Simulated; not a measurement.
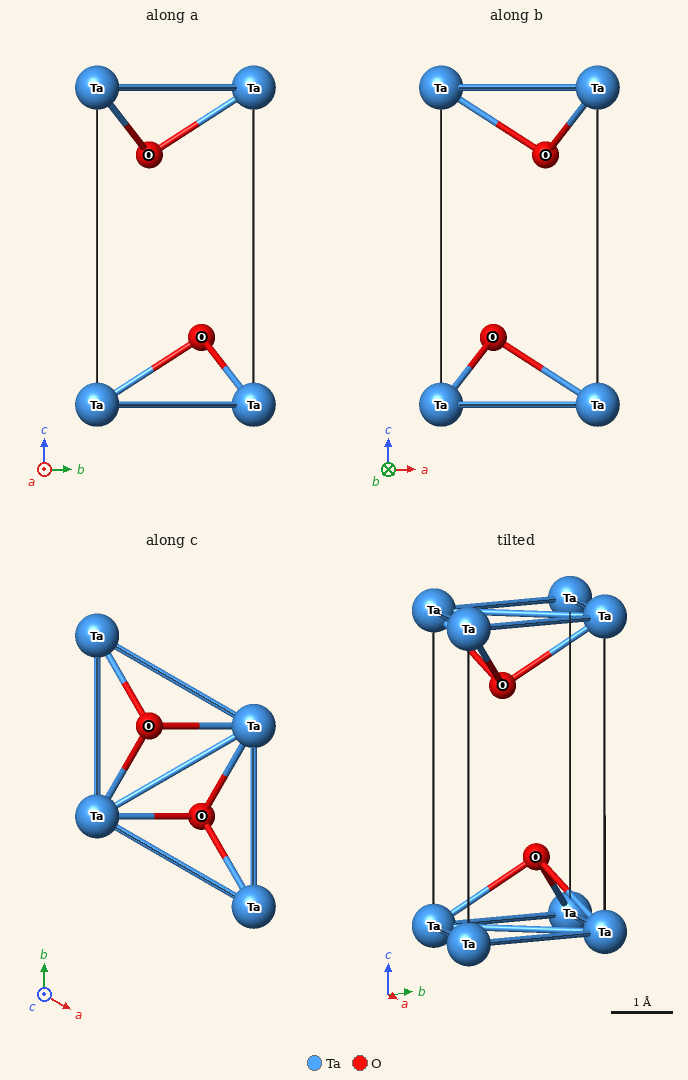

This ball-and-stick model is shown along the a axis, along the b axis, along the c axis and slightly off an axis. The frame is the conventional unit cell; atoms at its boundary are shown with their periodic copies.

Lattice parameters: a = 3.0082 Å, b = 3.0082 Å, c = 5.2777 Å, α = 90.000°, β = 90.000°, γ = 120.000°.

Q: Write down what is shown as a CIF with its space group and independent sites, with free fractional coordinates to two decimals.

A:
```cif
data_structure
_symmetry_space_group_name_H-M 'P -3 m 1'
_symmetry_Int_Tables_number 164
_cell_length_a 3.0082
_cell_length_b 3.0082
_cell_length_c 5.2777
_cell_angle_alpha 90.000
_cell_angle_beta 90.000
_cell_angle_gamma 120.000
_cell_volume 41.36
loop_
_atom_site_label
_atom_site_type_symbol
_atom_site_symmetry_multiplicity
_atom_site_Wyckoff_symbol
_atom_site_fract_x
_atom_site_fract_y
_atom_site_fract_z
_atom_site_occupancy
Ta1 Ta 1 a 0.00 0.00 0.00 1
O1 O 2 d 0.3333 0.6667 0.21 1
```

The structure comes from a structure type filled with these elements by a generator (whether the compound takes this form wasn't checked). Earlier steps of the study, as a rule a relaxation of our own, may have changed the cell and positions, so they can lie some per cent off the listed ones. It was the input of a calculation with the program.

Timing: a run of the PBEsol single point behind this (6 atoms in its input) needed 67 s of wall time on one thread of Intel Xeon at 2.5 GHz (Skylake/Cascade Lake), with a peak memory of 0.68 GiB. Command: `dft run input.yaml --threads 1 --pin off --max-ram 2560MiB --backend cpu --events-out ev --progress --plain --runs-dir out`. The host was shared, and the program was a development build.
